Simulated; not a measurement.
**Al3GaAs4: geometry relaxation**

- system: Al3GaAs4 (8 atoms in the cell)
- method: DFT PBE, scalar-relativistic, plane waves, PAW, no spin polarisation

The structure was made by a generator, so it may or may not be a known phase.

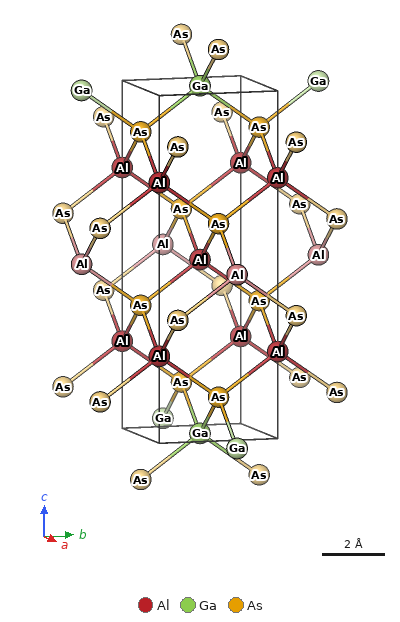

Fig. 1: The structure as given in the input (ball-and-stick view of the cell of the calculation, seen slightly off an axis; neighbours outside the cell are drawn fainter). An atom can appear more than once, as a periodic image.

Key numbers

| quantity | value |
| --- | --- |
| outcome | converged |
| space group (tolerance 0.01 Å) | P-4m2 (115) |
| electrons treated | 82 |
| free energy | −24823.6898 eV |
| Fermi energy | 7.012 eV |
| gap on the k-point mesh | 1.27 eV |
| pressure | 0.00 GPa |
| final volume | 188.41 Å³ |
| largest force (length of the vector) at the end | 0.001 eV/Å |
| final cell | a = 4.055 Å, b = 4.055 Å, c = 11.456 Å, α = 90.00°, β = 90.00°, γ = 90.00° |
| hardware | 4 threads of Arm Neoverse V1, 24 GiB of memory available, shared host |
| wall time | 31 s (CPU time 2 min) |
| peak memory | 0.68 GiB |

Input
```yaml
crystal:
  lattice:
    - [4.0554811, 0.0, 0.0]
    - [0.0, 4.0554811, 0.0]
    - [0.0, 0.0, 11.4558324]
  atoms:
    - { symbol: Al, position: [0.0, 0.0, 0.749763] }
    - { symbol: Al, position: [0.0, 0.0, 0.250237] }
    - { symbol: Al, position: [0.5, 0.5, 0.5] }
    - { symbol: Ga, position: [0.5, 0.5, 0.0] }
    - { symbol: As, position: [0.5, 0.0, 0.874131] }
    - { symbol: As, position: [0.0, 0.5, 0.125869] }
    - { symbol: As, position: [0.5, 0.0, 0.375105] }
    - { symbol: As, position: [0.0, 0.5, 0.624895] }
basis:
  ecutwfc: 420
kpoints:
  mp_grid: { grid: [8, 8, 4] }
hamiltonian:
  xc: pbe
scf:
  occupations: { method: gaussian, width: 0.02 }
output:
  forces: true
  stress: true
  eigenvalues: true
  write_density: true
  write_potential: true
  elf: true
  volumetric_format: npy
relax:
  adjacent_minimum: "off"
  f_tol: 0.01
  max_steps: 80
  cell: { stress_tol: 0.05 }
```

Launch command:
```bash
dft run input.yaml --threads 4 --pin off --max-ram 8192MiB --backend cpu --events-out ev --progress --plain --runs-dir out
```

Output
```
Engine: dft, aarch64-unknown-linux-gnu
Pseudopotentials: kind: paw
Pseudopotential: Al, paw, valence charge 3, recommended cutoff 420 eV (normal), Al.paw
Pseudopotential: Ga, paw, valence charge 13, recommended cutoff 420 eV (normal), Ga.paw
Pseudopotential: As, paw, valence charge 15, recommended cutoff 420 eV (normal), As.paw
Functional definition: PBE
  parameter kappa = 0.804
  parameter beta = 0.06672455060314922
  exchange = pbe_x(kappa = kappa, mu = beta*pi^2/3)
  correlation = pbe_c(beta = beta)
Crystal: 8 atoms, lattice volume = 188.413 Å³
Basis set: ecut = 420 eV, 3679 PW (Γ), exchange–correlation on 60×60×160 points (8 copies of the dense FFT grid, shifted against one another)
Bands: 50, of which v1, the nominal top of the filled ones, is band 41 counted from 1 (40 counted from 0)
Symmetry: 8 space group operations
Space group: P-4m2 (ITA 115), of the structure as read, at distance tolerance 5.7e-5 Å
k-points: 45 of 256 (time reversal used)
Non-local potential: Al, projectors of the file, l = 0: 2, l = 1: 2, l = 2: 1
Non-local potential: Ga, projectors of the file, l = 0: 2, l = 1: 2, l = 2: 3, l = 3: 1
Non-local potential: As, projectors of the file, l = 0: 2, l = 1: 2, l = 2: 3, l = 3: 1
PAW form: soft (Blöchl's): semilocal exchange-correlation on the pseudo side does not see the compensation charge
PAW one-centre angular grid: Al, 110 points (default); XC on 64 Gauss nodes
PAW one-centre angular grid: Ga, 590 points (default); XC on 64 Gauss nodes
PAW one-centre angular grid: As, 590 points (default); XC on 64 Gauss nodes
Initial density: superposition of atomic densities (neutral atoms: chi_scale 0, normalization atom), corrected by the library's trained network
Initial wavefunctions: pseudopotential atomic-orbital guess
Functional: x = pbe(κ = 0.804, μ = 0.2195149727645171), c = pbe(β = 0.06672455060314922)
SCF iter   1: F=—  HF=-24823.693845 eV  |F-HF|=—  |Δ(HF+E_count)|=         —  Δρ=1.78e-3  dr2=1.16e-2  ethr=1.77e-3  ⟨swp⟩=7.0  Hψ=8853  notcnv=0  defer=2
preconditioner: auto → Resta (q_TF=auto, 2.375 Å⁻¹)  ε∞=3.6  [insulator: Δε(μ)=1.260 eV  Ē_g=10.783 eV  σ=0.020 eV  W_gap=1.00  n_scr=48 (ndim 8)  ℏωp=17.5 eV  f_vac=0.025  D(μ)=0.00/eV (n_scr^D=0)  ε∞_Penn≈3.6]
SCF iter   2: F=—  HF=-24823.690007 eV  |F-HF|=—  |Δ(HF+E_count)|=   3.84e-3  Δρ=9.22e-4  dr2=3.00e-3  ethr=1.41e-5  ⟨swp⟩=2.0  Hψ=3820  notcnv=0  defer=140
SCF iter   3: F=—  HF=-24823.689909 eV  |F-HF|=—  |Δ(HF+E_count)|=   9.80e-5  Δρ=5.07e-4  dr2=4.25e-4  ethr=3.66e-6  ⟨swp⟩=2.0  Hψ=3311  notcnv=0  defer=140
SCF iter   4: F=—  HF=-24823.689612 eV  |F-HF|=—  |Δ(HF+E_count)|=   2.97e-4  Δρ=1.66e-4  dr2=8.32e-5  ethr=5.19e-7  ⟨swp⟩=2.0  Hψ=3047  notcnv=0  defer=140
SCF iter   5: F=—  HF=-24823.689760 eV  |F-HF|=—  |Δ(HF+E_count)|=   1.48e-4  Δρ=5.09e-5  dr2=5.97e-6  ethr=1.01e-7  ⟨swp⟩=2.0  Hψ=3946  notcnv=0  defer=140
SCF iter   6: F=—  HF=-24823.689763 eV  |F-HF|=—  |Δ(HF+E_count)|=   3.00e-6  Δρ=2.46e-5  dr2=1.52e-6  ethr=7.28e-9  ⟨swp⟩=2.0  Hψ=3955  notcnv=0  defer=140
SCF iter   7: F=-24823.689764 eV  HF=-24823.689764 eV  |F-HF|=2.64e-7  |Δ(HF+E_count)|=   5.90e-7  Δρ=7.76e-6  dr2=8.56e-8  ethr=1.22e-10  ⟨swp⟩=11.3  Hψ=16049  notcnv=0
SCF 1 converged in 7 iterations: F = -24823.689764 eV  dr2 = 8.56e-8
  greatest PAW one-centre occupation: 0.999 electrons in one spin orbital (limit 2), on the As atom at site 5 (counted from 0), in its partial waves of l = 2
relax step   1: F+E_penalty+E_count = -24823.68976393 eV  Δ(F+E_penalty+E_count) = +0.000e0 eV  max|allowed force component| = 1.385e-3 eV/Å  Δτ_max = 0.0000 Å  P = -0.001 GPa  Ω = 188.413 Å³  (7 SCF iters, dr2 threshold 1.00e-7 eV, accepted)
Initial density: handed on by an earlier stage of this run
Initial wavefunctions: pseudopotential atomic-orbital guess (no wavefunctions were taken with the density)
iter 1 solved again at ethr=1.22e-7 eV; its pass at ethr=3.10e-3 eV (dr2=1.00e-4 eV) is discarded
SCF iter   1: F=—  HF=-24823.689675 eV  |F-HF|=—  |Δ(HF+E_count)|=         —  Δρ=7.60e-6  dr2=9.28e-8  ethr=1.22e-7  ⟨swp⟩=3.1  Hψ=13913  notcnv=0
preconditioner: auto → Resta (q_TF=auto, 2.375 Å⁻¹)  ε∞=3.6  [insulator: Δε(μ)=1.269 eV  Ē_g=10.791 eV  σ=0.020 eV  W_gap=1.00  n_scr=48 (ndim 8)  ℏωp=17.5 eV  f_vac=0.020  D(μ)=0.00/eV (n_scr^D=0)  ε∞_Penn≈3.6]
SCF iter   2: F=—  HF=-24823.689764 eV  |F-HF|=—  |Δ(HF+E_count)|=   8.93e-5  Δρ=5.13e-6  dr2=3.87e-8  ethr=1.13e-10  ⟨swp⟩=3.5  Hψ=4823  notcnv=0
SCF iter   3: F=—  HF=-24823.689764 eV  |F-HF|=—  |Δ(HF+E_count)|=   1.32e-7  Δρ=1.66e-6  dr2=8.56e-9  ethr=4.71e-11  ⟨swp⟩=2.0  Hψ=2995  notcnv=0
SCF iter   4: F=—  HF=-24823.689764 eV  |F-HF|=—  |Δ(HF+E_count)|=   1.56e-8  Δρ=7.24e-7  dr2=1.27e-9  ethr=1.04e-11  ⟨swp⟩=2.0  Hψ=4095  notcnv=0
SCF iter   5: F=—  HF=-24823.689764 eV  |F-HF|=—  |Δ(HF+E_count)|=  4.37e-10  Δρ=3.61e-7  dr2=3.37e-10  ethr=1.55e-12  ⟨swp⟩=2.4  Hψ=3453  notcnv=0
SCF iter   6: F=-24823.689764 eV  HF=-24823.689764 eV  |F-HF|=1.20e-10  |Δ(HF+E_count)|=  3.49e-10  Δρ=1.68e-7  dr2=5.85e-11  ethr=1.00e-12  ⟨swp⟩=4.1  Hψ=10980  notcnv=0
SCF 2 converged in 6 iterations: F = -24823.689764 eV  dr2 = 5.85e-11
  greatest PAW one-centre occupation: 0.999 electrons in one spin orbital (limit 2), on the As atom at site 4 (counted from 0), in its partial waves of l = 2
relax step   2: F+E_penalty+E_count = -24823.68976398 eV  Δ(F+E_penalty+E_count) = -5.231e-8 eV  max|allowed force component| = 1.384e-3 eV/Å  Δτ_max = 0.0000 Å  P = -0.001 GPa  Ω = 188.413 Å³  stress off target by 5.08e-3 GPa  SCF on the basis re-selected at this cell (its energy is not comparable with the rows above)  (6 SCF iters)
```

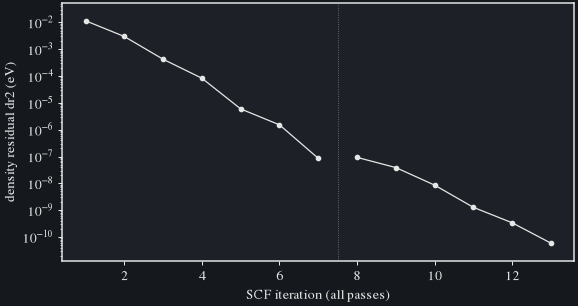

Fig. 2: Convergence of the self-consistent field: density residual dr2 against the SCF iteration. The dotted lines part the SCF passes of the relaxation: geometry steps, rejected trials and re-solves on a re-selected basis. The passes take 7 and 6 iterations.

```
basis re-selected at this cell: Δ(F+E_penalty+E_count) = -5.231e-8 eV, ΔP = +0.000 GPa vs the last step (what re-selecting the basis moved, of the pressure what is left beyond the Pulay correction that the steps carried, after the strain that the cell walked since its last selection, with what the two solves' SCF thresholds leave and, on support functions, any second-order correction that the steps lacked; it is no measure of the basis error at this ecutwfc). This SCF's stress stands 5.08e-3 GPa from its target on what of the cell is left free (relax.cell.stress_tol is 5.00e-2 GPa) and its largest allowed force component is 1.38e-3 eV/Å (relax.f_tol is 1.00e-2 eV/Å): within both
SCF converged after 6 iterations
Free energy (F): -24823.689764 eV
Harris-Foulkes:  -24823.689764 eV  (|F-HF|=1.20e-10)
Internal energy: -24823.689764 eV  (E = F + TS)
E sigma→0 (E₀):  -24823.689764 eV
Fermi energy:    7.011635 eV
--- Per-component energies (eV) ---
  E_band       = -1153.890688
  E_kinetic    = 595.476148
  E_local      = -11189.774782  (includes V_loc(G=0)·N_el)
  E_nonlocal   = -2225.663816
  E_hartree    = 5811.876155
  E_xc         = -503.661286
  E_vxc        = -460.025444  (∫ρ·V_xc dr)
  E_paw        = -10733.817776  (= ΣΔE_a)
  E_vpaw       = 502.345132  (= ΣTr[D̂ρ^β])
  E_aug_tail   = -0.000091  (compensation charges beyond the density's cutoff)
  E_ewald      = -6578.124315
  E_smearing   = -0.000000  (= −TS)
  E_closure    = -0.000000  (closes the sum)
  Σ components = -24823.689764   (vs F -24823.689764, Δ=0.00e0)
--- Forces (eV/Å), atoms counted from 1 ---
  atom   1  Al     0.00000000     0.00000000    -0.00138413
  atom   2  Al     0.00000000     0.00000000     0.00138413
  atom   3  Al     0.00000000     0.00000000     0.00000000
  atom   4  Ga     0.00000000     0.00000000     0.00000000
  atom   5  As    -0.00000000     0.00000000    -0.00107216
  atom   6  As    -0.00000000     0.00000000     0.00107216
  atom   7  As    -0.00000000     0.00000000    -0.00016974
  atom   8  As    -0.00000000     0.00000000     0.00016974
  max |Σ_I F_I| component: 4.77e-18 eV/Å
--- Stress (GPa, compression-positive) ---
       -0.004212       0.000000       0.000000
        0.000000      -0.004212       0.000000
       -0.000000       0.000000       0.005078
  P = ⅓ Tr σ = -0.0011 GPa (-0.011 kbar)
--- Band table (eV; the first three rows and the last of 45) ---
  k-point 0: bands = ["-28.2498", "-28.2498", "-28.2492", "-28.2491", "-28.2286", "-28.2282", "-28.2247", "-28.2247", "-28.2183", "-28.2183", "-28.1151", "-28.1148", "-28.1146", "-28.1146", "-28.1138", "-28.1138", "-28.1062", "-28.1060", "-28.1051", "-28.1047", "-8.0889", "-8.0203", "-8.0203", "-7.9835", "-7.9676", "-5.4884", "-4.7591", "-4.6423", "-3.5130", "0.7204", "2.7943", "3.1844", "4.1731", "4.1731", "4.9654", "4.9654", "5.0521", "5.0521", "6.3629", "6.3772", "6.3772", "7.6458", "7.8911", "8.5387", "8.7776", "8.9269", "9.9263", "9.9600", "10.4807", "10.4818"]
  k-point 1: bands = ["-28.2498", "-28.2498", "-28.2492", "-28.2491", "-28.2286", "-28.2282", "-28.2247", "-28.2247", "-28.2183", "-28.2183", "-28.1151", "-28.1148", "-28.1146", "-28.1146", "-28.1138", "-28.1138", "-28.1062", "-28.1060", "-28.1051", "-28.1047", "-8.0889", "-8.0203", "-8.0203", "-7.9835", "-7.9676", "-5.4417", "-5.0213", "-4.3243", "-3.6339", "0.8935", "2.1662", "3.8946", "4.2276", "4.2276", "4.6551", "4.6551", "5.4238", "5.4238", "5.7859", "6.2330", "6.2330", "7.8804", "8.2321", "8.4732", "8.6908", "9.3325", "9.4569", "10.0082", "10.3022", "10.7026"]
  k-point 2: bands = ["-28.2498", "-28.2498", "-28.2492", "-28.2491", "-28.2286", "-28.2282", "-28.2247", "-28.2247", "-28.2183", "-28.2183", "-28.1151", "-28.1148", "-28.1146", "-28.1146", "-28.1138", "-28.1138", "-28.1062", "-28.1060", "-28.1051", "-28.1047", "-8.0889", "-8.0203", "-8.0203", "-7.9835", "-7.9676", "-5.3513", "-5.2022", "-3.9911", "-3.8947", "1.2064", "1.6610", "4.3700", "4.3700", "4.4123", "4.4123", "4.6668", "5.0108", "5.7790", "5.7790", "5.9508", "5.9508", "7.9718", "8.2447", "8.7413", "8.9682", "9.2791", "9.4993", "9.8663", "9.8725", "11.2139"]
  k-point 44: bands = ["-28.2507", "-28.2495", "-28.2477", "-28.2477", "-28.2289", "-28.2289", "-28.2255", "-28.2246", "-28.2171", "-28.2171", "-28.1153", "-28.1149", "-28.1140", "-28.1140", "-28.1131", "-28.1131", "-28.1057", "-28.1057", "-28.1051", "-28.1051", "-8.0688", "-8.0688", "-7.9985", "-7.9859", "-7.9706", "-3.5454", "-3.5454", "-3.4544", "-3.4544", "0.1709", "1.0989", "1.1008", "1.1357", "3.6548", "3.6856", "3.6966", "3.7699", "3.8381", "3.8381", "3.8459", "3.8459", "8.7895", "8.7895", "9.0494", "9.0494", "9.1427", "9.6224", "9.6409", "9.9357", "14.2024"]
--- Relaxed structure (1 steps of the walk, 1 accepted, 1 SCFs on fresh bases) ---
  F+E_penalty+E_count = -24823.68976398 eV   max|allowed force component| = 1.384e-3 eV/Å   (the final SCF, on the basis selected at the relaxed cell)
  cell:  # Å, volume = 188.4132 Å³
    - [4.0554811, 0.0, 0.0]
    - [0.0, 4.0554811, 0.0]
    - [0.0, 0.0, 11.4558324]
  atoms:
    - { symbol: Al, position: [0.0, 0.0, 0.749763] }
    - { symbol: Al, position: [0.0, 0.0, 0.25023699999999993] }
    - { symbol: Al, position: [0.5, 0.5, 0.49999999999999994] }
    - { symbol: Ga, position: [0.5, 0.5, 0.0] }
    - { symbol: As, position: [0.5, 0.0, 0.8741309999999999] }
    - { symbol: As, position: [0.0, 0.5, 0.125869] }
    - { symbol: As, position: [0.5, 0.0, 0.37510499999999997] }
    - { symbol: As, position: [0.0, 0.5, 0.624895] }
```

Trajectory as extended XYZ (Å, eV, eV/Å), 2 frames, from step=1 to step=2
```
8
Lattice="4.0555 0.0000 0.0000 0.0000 4.0555 0.0000 0.0000 0.0000 11.4558" Properties=species:S:1:pos:R:3:forces:R:3 step=1 energy=-24823.68976 pressure_GPa=-0.00
Al    0.0000    0.0000    8.5892    0.0000   0.0000  -0.0014
Al    0.0000    0.0000    2.8667    0.0000   0.0000   0.0014
Al    2.0277    2.0277    5.7279    0.0000   0.0000   0.0000
Ga    2.0277    2.0277    0.0000    0.0000   0.0000   0.0000
As    2.0277    0.0000   10.0139    0.0000   0.0000  -0.0011
As    0.0000    2.0277    1.4419    0.0000   0.0000   0.0011
As    2.0277    0.0000    4.2971    0.0000   0.0000  -0.0002
As    0.0000    2.0277    7.1587    0.0000   0.0000   0.0002
8
Lattice="4.0555 0.0000 0.0000 0.0000 4.0555 0.0000 0.0000 0.0000 11.4558" Properties=species:S:1:pos:R:3:forces:R:3 step=2 energy=-24823.68976 pressure_GPa=-0.00
Al    0.0000    0.0000    8.5892    0.0000   0.0000  -0.0014
Al    0.0000    0.0000    2.8667    0.0000   0.0000   0.0014
Al    2.0277    2.0277    5.7279    0.0000   0.0000   0.0000
Ga    2.0277    2.0277    0.0000    0.0000   0.0000   0.0000
As    2.0277    0.0000   10.0139    0.0000   0.0000  -0.0011
As    0.0000    2.0277    1.4419    0.0000   0.0000   0.0011
As    2.0277    0.0000    4.2971    0.0000   0.0000  -0.0002
As    0.0000    2.0277    7.1587    0.0000   0.0000   0.0002
```

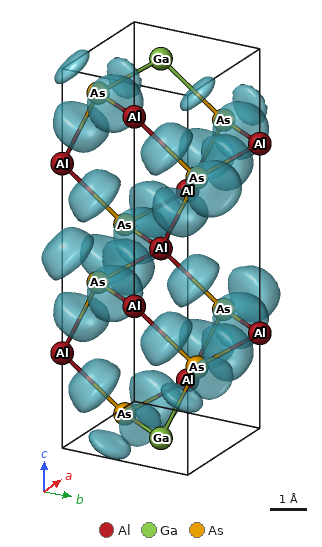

Fig. 3: Isosurface of the ELF at 0.7 (cyan), seen at an oblique angle. Core shells and regions of very low density are left out. Sticks mark near contacts. The outline is the cell set on symmetry axes. The ELF exceeds this value in twelve regions between bonded Al–As atoms (shared pairs) and four regions between bonded As–Ga atoms (shared pairs), counted in one cell of 8 atoms.  Values along some short contacts: Al–As (2.48 Å): the ELF peaks at about 0.95 between the atoms (a shared electron pair). Ga–As (2.49 Å): the ELF peaks at about 0.80 between the atoms (a shared electron pair). In a PAW calculation such maps are meaningful between the atoms, not at the nuclei.

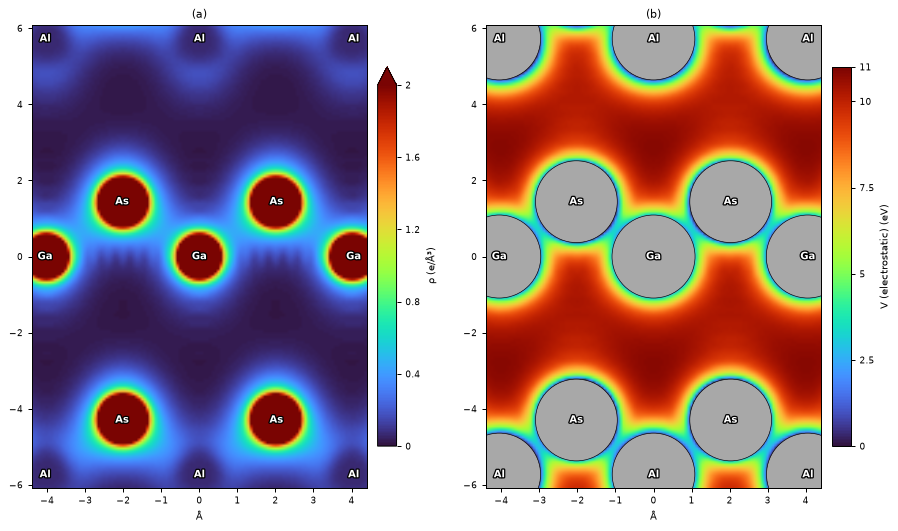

Fig. 4: (a) valence pseudo-density; (b) electrostatic potential energy of an electron on the (010) plane of the conventional cell. Grey discs, where drawn, cover atomic cores. The section cuts through Al, Ga and As sites. Al–As (2.48 Å): ρ is about 0.46 e/Å³ halfway. Ga–As (2.49 Å): ρ at the midpoint is about 0.47 e/Å³. Away from the nuclei the density in this plane falls to 0.01 e/Å³ at its lowest. Outside the cores the potential energy rises away from the atoms and is highest about 2.5 Å from the nearest atoms; outside the discs it spans about 11 eV, and its zero is arbitrary.
